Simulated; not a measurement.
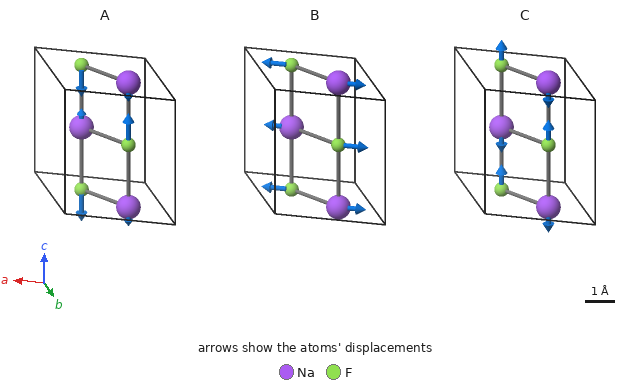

Modes of crystalline NaF (a generated structure), space group P6₃/mmc (No. 194), at the zone centre (one member of each degenerate set). The blue arrows give the relative displacements of the atoms. A ball-and-stick model of the cell of the calculation, seen from a free direction.

Computed with an electronic-structure code, DFT PBE, scalar-relativistic, plane waves, PAW.

Frequencies are those without the non-analytic (LO–TO) term.

Q: Which are infrared-active and which Raman-active?

A: A is B₁g, silent by symmetry (neither infrared- nor Raman-active) (278 cm⁻¹). B is E₂g, Raman-active by symmetry (262 cm⁻¹). C is A₂u, infrared-active by symmetry (234 cm⁻¹). The crystal has a centre of inversion, so no mode is both.

Run time: the PBE phonon run behind this took 3.2 min on one thread of Intel Xeon 6975P-C (Granite Rapids), with a peak memory of 0.99 GiB. The host was shared, and the program was a development build.
